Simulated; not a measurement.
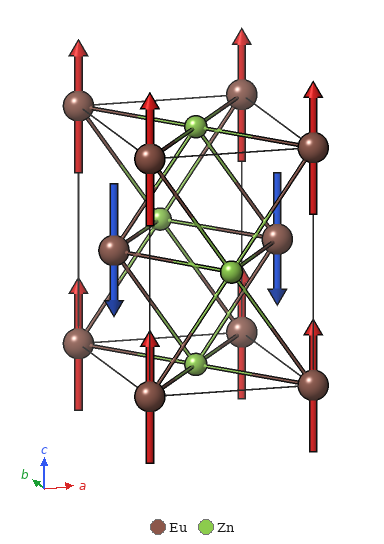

Shown here is a ball-and-stick view of the crystal, taken slightly off an axis. Thin lines show the cell (the run's own, in a reduced setting), with boundary atoms drawn in all their periodic places. Arrows are the site magnetic moments above 0.25 μB; longer means larger, and red and blue are up and down (without spin-orbit coupling the axis itself is arbitrary).

This is the state reached for EuZn. Results below were computed with DFT PBE, scalar-relativistic, plane waves, PAW; the settings were wavefunction cutoff 420 eV, k-points about 0.24 Å⁻¹ apart, Gaussian smearing of 0.05 eV, collinear spins.

Question: Which kind of magnetic order is this?

Answer: Antiferromagnetic (within this cell). Site moments: 1 Eu +6.8 μB and 1 Eu −6.8 μB. The net spin moment of the whole cell is 0.0 μB.

The initial geometry was a structure type known for this compound. The cell was then strained or its atoms displaced on purpose. It went into a calculation with the program.

The PBE single point behind this (4 atoms in its input) took 2.3 min of wall time on 2 threads (processor not recorded). The program was a development build.
